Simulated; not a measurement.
System: Be, space group Fm-3m (No. 225).

The given structure:
```xyz
1
Lattice="0.0000 1.5801 1.5801 1.5801 0.0000 1.5801 1.5801 1.5801 0.0000" Properties=species:S:1:pos:R:3 pbc="T T T"
Be    0.0000    0.0000    0.0000
```

Computed with an electronic-structure code: plane-wave DFT, scalar-relativistic PAW made under PBE with cores redone for the functional, no dispersion; the given relaxed cell is scaled uniformly, energy at zero smearing counts from the unscaled cell, pressure at the given Fermi-Dirac smearing is positive in compression. Level: BLYP, no spin polarisation.

wave cutoff 420 eV; smearing width 0.1 eV; k mesh 19×19×19.

V(given) is 7.89 Å³/atom.

Predict the energy change per atom and pressure against V/V(given). The V/V(given) takes the values 0.88, 0.92, 0.96, 1.00, 1.04, 1.08, 1.12.

A third-order Birch–Murnaghan fit gives V0 = 7.89 Å³/atom, B0 = 119 GPa and B′ = 3.3. The energy change per atom is 50.38 meV at V/V(given) 0.88 and 35.79 meV at 1.12; the lowest computed point is at V/V(given) 1.00 (0.00 meV). The pressure falls from 18.86 GPa at V/V(given) 0.88 to −10.93 GPa at 1.12, and changes sign near 1.00.

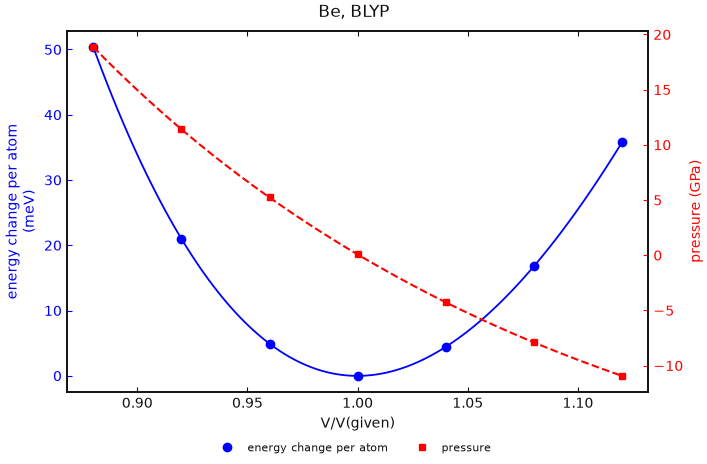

Timing: 7 timed runs behind this (BLYP equation of state) took 0.53 to 1.1 s of wall time each (median 0.6 s), on 2 threads (processor not recorded). The program was a development build.
